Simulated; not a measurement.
# HfN/GaN/W: conductance against the thickness of the layer, part 3 of 7

Aim: the conductance of HfN/GaN/W junctions as the barrier thickens. The lower electrode is HfN rock salt(001), the upper one W bcc(001); the barrier is GaN zinc blende(001) (Ga and Ga faces). In the first transport cell, after relaxation, the nearest pair of electrode and barrier is Hf–Ga at 3.03 Å, at a slant, at the lower face and W–Ga at 2.83 Å, at a slant, at the upper one. All share a net of side 3.203 Å, which strains the lower electrode by +0.0 %, the upper one by +1.0 % and the barrier by -0.4 %, against typed lattice constants near PBE's. The first steps treat the bulk electrodes alone.

PBE DFT, plane waves, PAW files (the session's first sound run).

So far: Starting point; The strained electrode, 4 atoms, electrode HfN rock salt(001); The strained electrode, 2 atoms, electrode W bcc(001); Relaxation.

## 4. Relaxation (continued)

The steps of the relaxation:

```tsv
step	energy less that of the first step (eV)	largest force component (eV/Å)
1	0.0000	1.9500
2	-0.4959	1.7103
3	-0.5857	0.7540
4	-0.6610	0.2651
5	-0.6792	0.1356
6	-0.6822	0.0249
7	-0.6822	0.0250
```

Forces are held to the 4 operations that the run works with; a distortion that breaks them can't arise in this run.

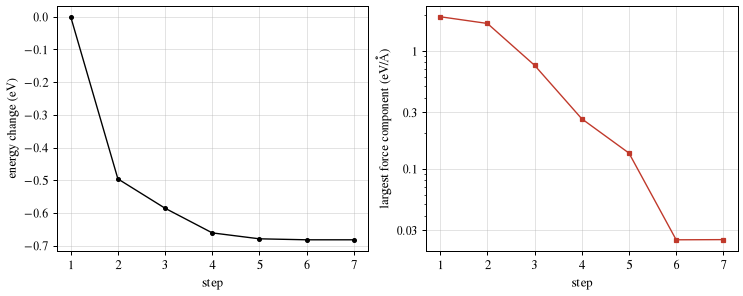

Energy and largest force along the relaxation.

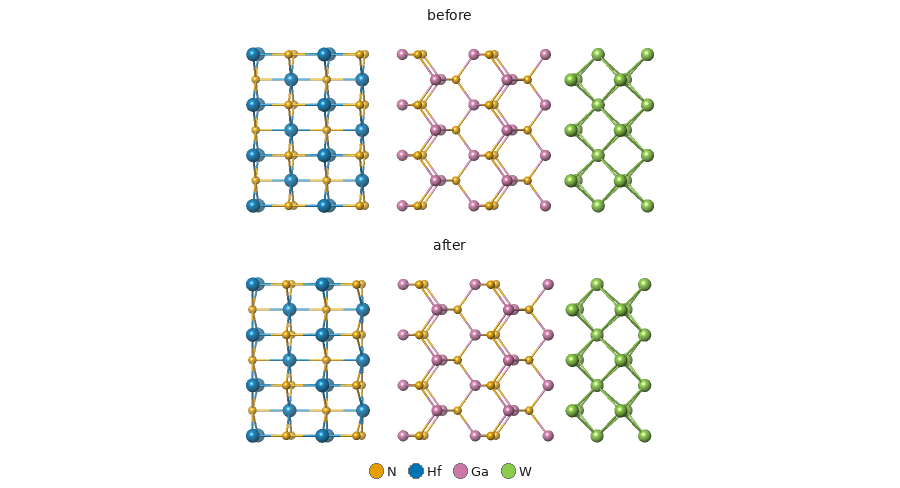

Before and after, at one scale.

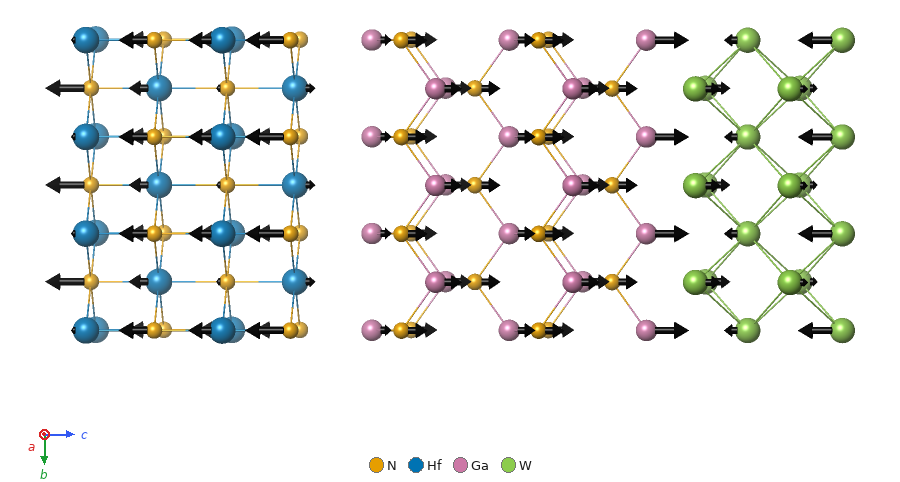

Displacements in the relaxation, exaggerated; the longest in the cell stands for 0.21 Å. 1×3×1 cells are drawn. Some periodic images of atoms are drawn too.

The atoms that moved most (Å):

```tsv
atom	dx	dy	dz	length
N1	0.000	0.000	-0.206	0.206
N7	0.000	0.000	-0.204	0.204
W21	0.000	0.000	-0.181	0.181
Ga17	0.000	0.000	0.179	0.179
N3	0.000	0.000	-0.153	0.153
Hf6	0.000	0.000	-0.122	0.122
Hf4	0.000	0.000	-0.103	0.103
N10	0.000	0.000	0.102	0.102
```

The relaxed structure:

```cif
data_structure
_symmetry_space_group_name_H-M 'P 1'
_symmetry_Int_Tables_number 1
_cell_length_a 3.2030
_cell_length_b 3.2030
_cell_length_c 40.9995
_cell_angle_alpha 90.000
_cell_angle_beta 90.000
_cell_angle_gamma 90.000
_cell_volume 420.62
loop_
_atom_site_label
_atom_site_type_symbol
_atom_site_fract_x
_atom_site_fract_y
_atom_site_fract_z
_atom_site_occupancy
N1 N 0.50000 0.50000 0.19011 1
Hf2 Hf 0.00000 0.00000 0.19459 1
N3 N 0.00000 0.00000 0.24665 1
Hf4 Hf 0.50000 0.50000 0.24785 1
N5 N 0.50000 0.50000 0.30508 1
Hf6 Hf 0.00000 0.00000 0.30264 1
N7 N 0.00000 0.00000 0.35590 1
Hf8 Hf 0.50000 0.50000 0.36208 1
Ga9 Ga 0.50000 0.00000 0.42471 1
N10 N 0.00000 0.00000 0.45363 1
Ga11 Ga 0.00000 0.50000 0.48120 1
N12 N 0.50000 0.50000 0.50922 1
Ga13 Ga 0.50000 0.00000 0.53688 1
N14 N 0.00000 0.00000 0.56492 1
Ga15 Ga 0.00000 0.50000 0.59263 1
N16 N 0.50000 0.50000 0.62055 1
Ga17 Ga 0.50000 0.00000 0.65033 1
W18 W 0.00000 0.50000 0.69164 1
W19 W 0.50000 0.00000 0.72639 1
W20 W 0.00000 0.50000 0.76746 1
W21 W 0.50000 0.00000 0.80046 1
```

This step gave:

| Property | Result |
| --- | --- |
| free energy | -126423.0469 eV |
| Fermi energy | 10.17 eV |

The largest force component on a free atom ends at 0.025 eV/Å. At one or more of this run's solves the program warned of density in the dipole ramp over its bound, where dipole, forces and levels can be off.

## 5. The open system: T(E)

This step: PBE DFT, plane waves, PAW files; ballistic transmission by layer matching between semi-infinite leads.

System of this step: HfN/GaN/W. The cell holds 44 atoms: 16 N, 12 Hf, 5 Ga and 11 W. Its edges and angles: a = 3.203 Å, b = 3.203 Å, c = 68.360 Å, α = 90.0°, β = 90.0°, γ = 90.0°. Regions: left electrode, 24 atoms (12 N and 12 Hf); barrier, 9 atoms (5 Ga and 4 N); right electrode, 11 atoms (11 W). Vacuum lies along c.

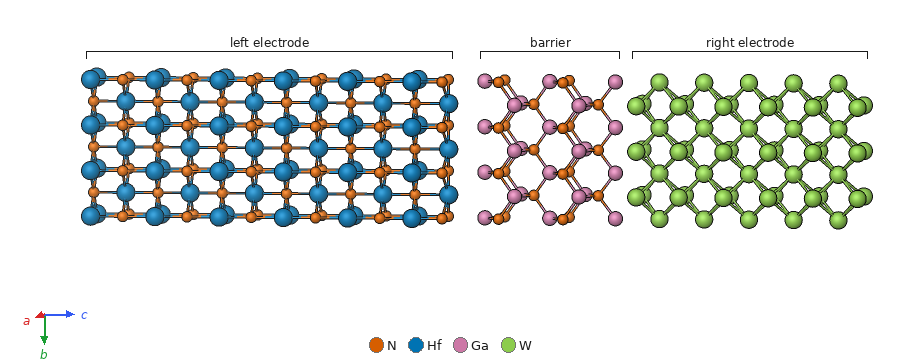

The cell of this step (nitrogen orange, hafnium blue, gallium pink, tungsten green). 1×3×1 cells are drawn. Some periodic images of atoms are drawn too.

The relaxed core is set between ideal electrode layers (this cell holds 9 atomic planes between the electrodes; where that differs from the relaxed slab, whole periods were copied in or cut out without a new relaxation), which the solver continues as semi-infinite leads. A wide energy window on a coarse mesh (10×10) shows where the Fermi level lies against the barrier's bands; the projected density of states shows how far the metals' states reach in.

Contents of input.yaml:

```yaml
crystal:
  lattice:
    - [3.203, 0.0, 0.0]
    - [0.0, 3.203, 0.0]
    - [0.0, 0.0, 68.3600644751]
  atoms:
    - { symbol: "N", position: [0.5, 0.5, 0.1023989672] }
    - { symbol: Hf, position: [0.0, 0.0, 0.1023989672] }
    - { symbol: "N", position: [0.0, 0.0, 0.1357082688] }
    - { symbol: Hf, position: [0.5, 0.5, 0.1357082688] }
    - { symbol: "N", position: [0.5, 0.5, 0.1690175705] }
    - { symbol: Hf, position: [0.0, 0.0, 0.1690175705] }
    - { symbol: "N", position: [0.0, 0.0, 0.2023268721] }
    - { symbol: Hf, position: [0.5, 0.5, 0.2023268721] }
    - { symbol: "N", position: [0.5, 0.5, 0.2356361738] }
    - { symbol: Hf, position: [0.0, 0.0, 0.2356361738] }
    - { symbol: "N", position: [0.0, 0.0, 0.2689454754] }
    - { symbol: Hf, position: [0.5, 0.5, 0.2689454754] }
    - { symbol: "N", position: [0.5, 0.5, 0.302254777] }
    - { symbol: Hf, position: [0.0, 0.0, 0.302254777] }
    - { symbol: "N", position: [0.0, 0.0, 0.3355640787] }
    - { symbol: Hf, position: [0.5, 0.5, 0.3355640787] }
    - { symbol: "N", position: [0.5, 0.5, 0.3688733803] }
    - { symbol: Hf, position: [0.0, 0.0, 0.3688733803] }
    - { symbol: "N", position: [0.0, 0.0, 0.402182682] }
    - { symbol: Hf, position: [0.5, 0.5, 0.402182682] }
    - { symbol: "N", position: [0.5, 0.5, 0.4354919836] }
    - { symbol: Hf, position: [0.0, 0.0, 0.4354919836] }
    - { symbol: "N", position: [0.0, 0.0, 0.4667016512] }
    - { symbol: Hf, position: [0.5, 0.5, 0.4704067727] }
    - { symbol: Ga, position: [0.5, 0.0, 0.507970188] }
    - { symbol: "N", position: [0.0, 0.0, 0.5253186725] }
    - { symbol: Ga, position: [0.0, 0.5, 0.5418501204] }
    - { symbol: "N", position: [0.5, 0.5, 0.5586602218] }
    - { symbol: Ga, position: [0.5, 0.0, 0.5752476933] }
    - { symbol: "N", position: [0.0, 0.0, 0.5920621589] }
    - { symbol: Ga, position: [0.0, 0.5, 0.6086831257] }
    - { symbol: "N", position: [0.5, 0.5, 0.6254297065] }
    - { symbol: Ga, position: [0.5, 0.0, 0.6432882524] }
    - { symbol: W, position: [0.0, 0.5, 0.6680658447] }
    - { symbol: W, position: [0.5, 0.0, 0.6889068154] }
    - { symbol: W, position: [0.0, 0.5, 0.7120950618] }
    - { symbol: W, position: [0.5, 0.0, 0.7352833081] }
    - { symbol: W, position: [0.0, 0.5, 0.7584715545] }
    - { symbol: W, position: [0.5, 0.0, 0.7816598009] }
    - { symbol: W, position: [0.0, 0.5, 0.8048480473] }
    - { symbol: W, position: [0.5, 0.0, 0.8280362937] }
    - { symbol: W, position: [0.0, 0.5, 0.85122454] }
    - { symbol: W, position: [0.5, 0.0, 0.8744127864] }
    - { symbol: W, position: [0.0, 0.5, 0.8976010328] }
kpoints:
  mp_grid: { grid: [8, 8, 1] }
scf:
  occupations: { method: fermi_dirac, width: 0.1 }
  max_iter: 150
hamiltonian:
  xc: pbe
output:
  transmission:
    kmesh: [10, 10]
    e_range: [-4, 2]
    de: 0.1
    leads: [[10, 12], [38, 39]]
  dos: { projected: true, e_range: [-6, 5], de: 0.05 }
  write_potential: true
  write_density: true
  volumetric_format: npy
  elf: true
```

Command:

```
dft run input.yaml --threads 8 --pin off --max-ram 24576MiB --backend cpu --events-out ev --progress --plain --runs-dir out
```

Numbers of over 12 decimals in the logs are rounded to 6 here.

What it wrote:

```text
[...]
Crystal: 44 atoms, lattice volume = 701.320 Å³
Basis set: ecut = 420 eV, 13717 PW (Γ)
Bands: 367, of which v1, the nominal top of the filled ones, is band 306 counted from 1 (305 counted from 0)
Symmetry: 4 space group operations
[...]
k-points: 25 of 64
[...]
SCF iter   1: F=—  HF=-327987.448869 eV  |F-HF|=—  |Δ(HF+E_count)|=         —  Δρ=1.54e-2  dr2=7.23e2  ethr=1.77e-3  ⟨swp⟩=7.0  Hψ=36081  notcnv=0  defer=208
[...]
SCF iter  12: F=-327985.925352 eV  HF=-327985.925352 eV  |F-HF|=3.53e-8  |Δ(HF+E_count)|=  5.82e-10  Δρ=1.34e-6  dr2=4.86e-8  ethr=1.64e-11  ⟨swp⟩=13.2  Hψ=43918  notcnv=0
SCF 1 converged in 12 iterations: F = -327985.925352 eV  dr2 = 4.86e-8
[...]
transmission: 241 of 2376 steps passed
transmission: 477 of 2376 steps passed
[...]
transmission: 2376 of 2376 steps passed
WARN: The output density's exchange-correlation potential varies sharply where the density is thin. Do not read a vacuum level from v_tot or v_xc, or from such a field of the output density. On a cell that repeats whose density bears no net charge and no dipole along the vacuum's axis use v_es (v_loc + v_h of the components); under efield.dipole_correction with no amplitude use v_es + v_field, which holds any externa [...]
SCF converged after 12 iterations
Free energy (F): -327985.925352 eV
[...]
Internal energy: -327985.369561 eV  (E = F + TS)
E sigma→0 (E₀):  -327985.647457 eV
Entropy (-TS):   -0.555791 eV (-12.632 meV/atom)
Fermi energy:    16.011876 eV
[...]
--- Band table (eV; the first three rows and the last of 25) ---
  k-point 0: bands = [... 302 lower, 15.0978, 15.1005, 15.3606, 15.3860, 15.3865, 15.4291, 15.4752, 15.5547, ... 57 higher]
  k-point 1: bands = [... 302 lower, 15.3220, 15.3986, 15.4070, 15.4609, 15.7462, 15.8129, 15.8396, 15.8891, ... 57 higher]
  k-point 2: bands = [... 302 lower, 15.8109, 15.9046, 16.0269, 16.0594, 16.2867, 16.3138, 16.3616, 16.4086, ... 57 higher]
  k-point 24: bands = [... 302 lower, 15.3412, 15.5099, 15.6575, 15.7555, 16.0890, 16.1173, 16.2918, 16.4457, ... 57 higher]
--- Transmission ---
  basis      : 89 plane waves across, 66 finite elements along
  points     : 36, standing for a mesh of 10 x 10
  energies   : 61 from -4.000000 to 2.000000 eV about the Fermi level, 0.100000 eV apart; the leads are filled to 0.000000 eV, and channels, transmission and decay are at 0.000000 eV
  crystal 0  : N1Hf1, at the sites [10, 12], period 2.2770 Å, over 25.05 Å; its Hamiltonian steps by up to 8.8 meV
    offset         : up to 0.0000 Å between an atom of the period and one for which it stands
    channels       : 1.440000e0 a spin
    conductance    : none, the energies end too early or step too widely for 300 K: set another output.transmission.e_range or a lower de, or, where they end at an eighth of basis.ecutwfc, a higher one
    slowest decay  : 0.2592 /Å at (0.1000, 0.5000)
  crystal 1  : W1, at the sites [38, 39], period 1.5852 Å, over 15.85 Å; its Hamiltonian steps by up to 24.9 meV
[...]
channels       : 1.260000e0 a spin
[...]
slowest decay  : 0.0414 /Å at (0.3000, 0.3000)
  junction   : crystal 0 to crystal 1, 18.83 to 53.34 Å
    transmission   : 3.633195e-4 a spin
[...]
```

The job ended after 2.8 min (8 threads of Intel Xeon 6975P-C (Granite Rapids), shared host; peak memory 13 GiB).

Numbers from this step:

```yaml
free_energy: -327985.9254 eV
fermi_energy: 16.01 eV
level_to_which_the_leads_are_filled: 0 eV from the Fermi level
transmission_at_the_fermi_level_a_spin_zone_mean: 3.63e-4
channels_of_the_lower_lead: 1.44
channels_of_the_upper_lead: 1.26
potential_step_in_the_lower_lead: 8.8 meV
potential_step_in_the_upper_lead: 24.9 meV
```

One spin. The transmission, zone mean by energy, zero at the Fermi level:

```tsv
energy (eV)	transmission, zone mean
-4.0000	0.103
-3.8000	0.0537
-3.5000	0.00112
-3.3000	0.00143
-3.0000	4.5e-6
-2.8000	0.00136
-2.5000	8.3e-5
-2.3000	1.1e-4
-2.0000	2.7e-4
-1.9000	0.00435
-1.8000	0.00356
-1.6000	0.00511
-1.5000	0.00465
-1.3000	0.00514
-1.0000	0.00166
-0.8000	5.7e-4
-0.5000	0.00458
-0.3000	4.6e-4
0.0000	3.6e-4
0.2000	4.0e-4
0.5000	2.5e-4
0.7000	3.4e-4
1.0000	5.7e-4
1.2000	6.0e-4
1.5000	0.00140
1.7000	8.5e-4
1.8000	0.0216
2.0000	0.0122
```

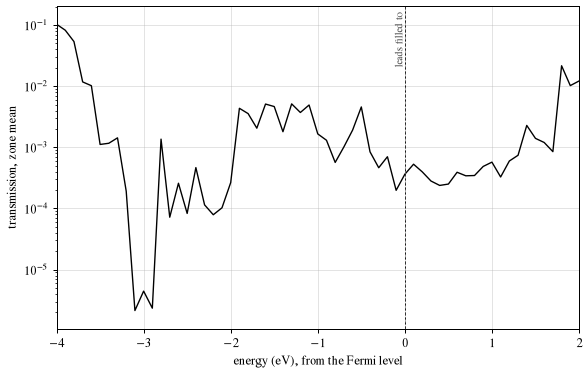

Transmission, zone mean against energy.

One spin. Table of open channels, zone mean by energy, zero at the Fermi level:

```tsv
energy (eV)	lower lead	upper lead
-4.0000	0.81	0.87
-3.8000	0.53	0.79
-3.5000	0.26	0.83
-3.3000	0.18	1.93
-3.0000	0.1	2.45
-2.8000	0.19	2.39
-2.5000	0.31	1.95
-2.3000	0.31	2.27
-2.0000	0.47	3.27
-1.8000	0.59	3.03
-1.5000	0.71	2.39
-1.3000	0.71	1.71
-1.0000	0.95	1.34
-0.8000	1.07	1.3
-0.5000	1.15	1.14
-0.3000	1.16	0.94
0.0000	1.44	1.26
0.2000	1.56	1.62
0.5000	1.44	1.78
0.7000	1.56	1.84
1.0000	1.76	2.4
1.2000	1.56	2.68
1.5000	1.76	2.76
1.7000	1.69	2.8
2.0000	2.19	2.66
```

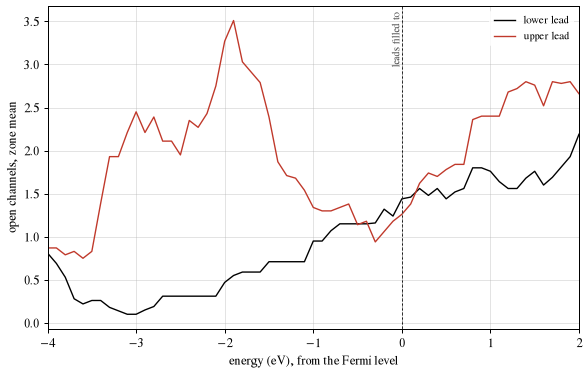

Open channels, zone mean, plotted against energy.

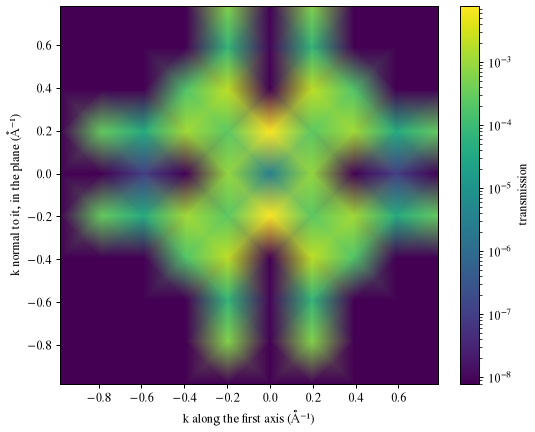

Transmission over k1 and k2. At 0.0000 eV from the Fermi level; zeros and values more than six decades under the largest are shown at that floor.

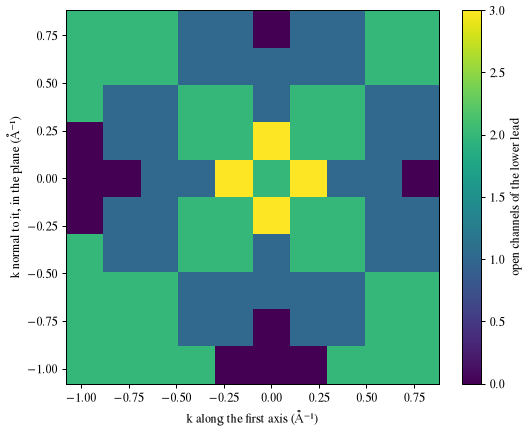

Open channels of the lower lead over k1 and k2. At 0.0000 eV from the Fermi level.

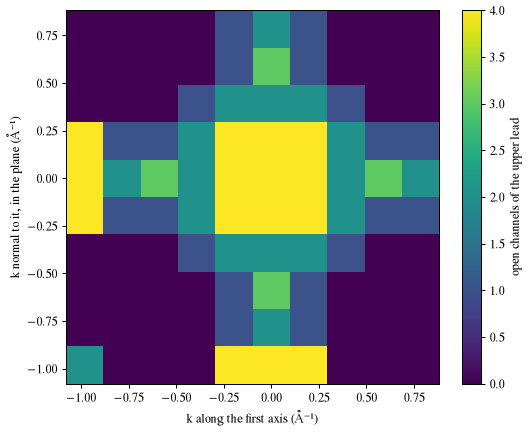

Open channels of the upper lead over k1 and k2. At 0.0000 eV from the Fermi level.

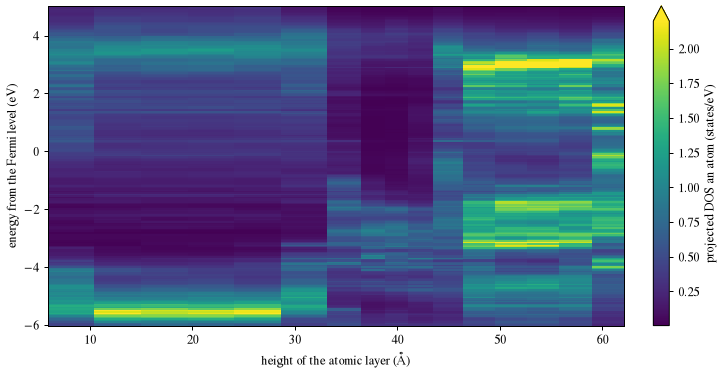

Projected DOS an atom over height of the atomic layer and energy from the Fermi level. Layers: HfN HfN HfN HfN HfN HfN HfN HfN HfN HfN HfN HfN Ga N Ga N Ga N Ga N Ga W W W W W W W W W W W; projections on atoms miss part of the total, and the computed bands can run out at the top of the range; a column is the mean of 2 neighbouring layers, the last of those left over.

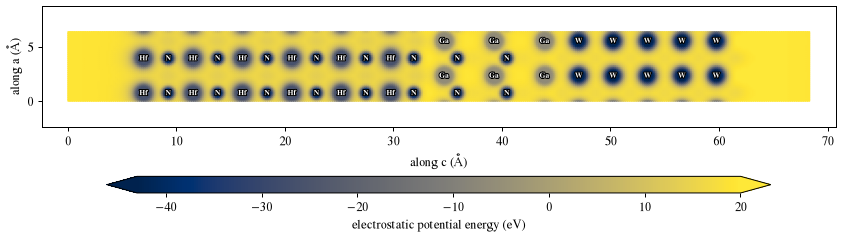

Electrostatic potential energy in the ca plane at fractional y = 0.000, with atoms of Hf and N and Ga and W within 0.2 Å of it. With pseudopotentials it is smooth inside the atoms' cores, unlike the true potential. The map starts off the cell's origin, so that atoms lie inside it.

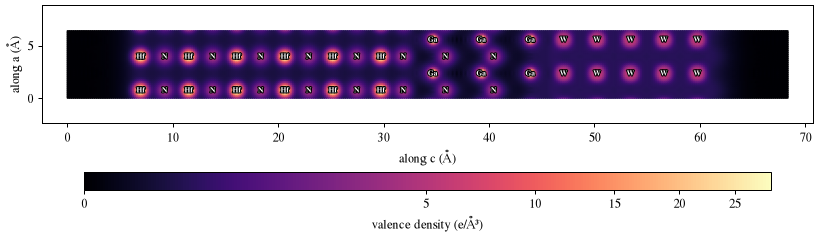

Valence density in the ca plane at fractional y = 0.000, with atoms of Hf and N and Ga and W within 0.2 Å of it. It is the smooth field of the valence electrons, not physical close to the nuclei. The map starts off the cell's origin, so that atoms lie inside it. The colour scale is stretched toward low values.

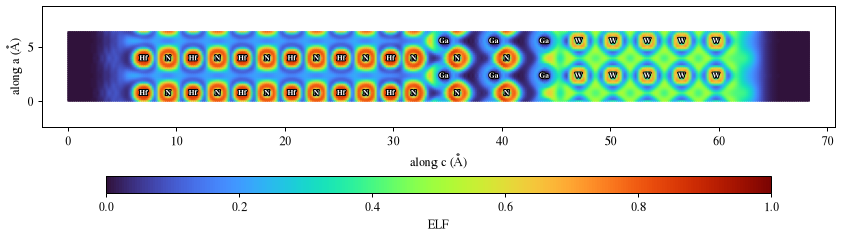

ELF in the ca plane at fractional y = 0.000, with atoms of Hf and N and Ga and W within 0.2 Å of it. It is the smooth field of the valence electrons, not physical close to the nuclei. The map starts off the cell's origin, so that atoms lie inside it.

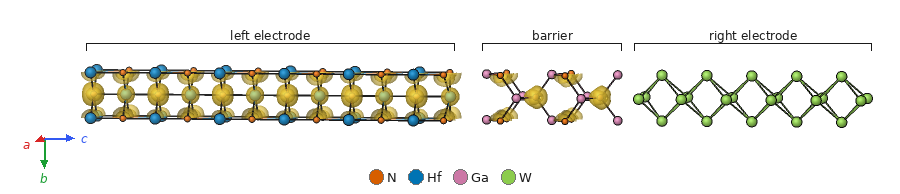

Surface of ELF = 0.77.

At the Fermi level the transmission is 3.6e-4, as a zone mean for one spin on this coarse mesh. At the Fermi level the layers of this cell's barrier hold from 0.010 to 0.40 states an eV and atom. In the worse lead the potential repeats within 24.9 meV, which the program lets pass.

(Part 3 of 7 ends here.)

[Logs are printed without paths, hosts, clocks, repeated set-up lines and the standing remarks that a program may print on its own settings, such as how far it seeks lower states.]

[Hosts, paths, dates, database ids (printed as entryN), source tags and the programs' standing remarks are cut or masked in the printed files.]
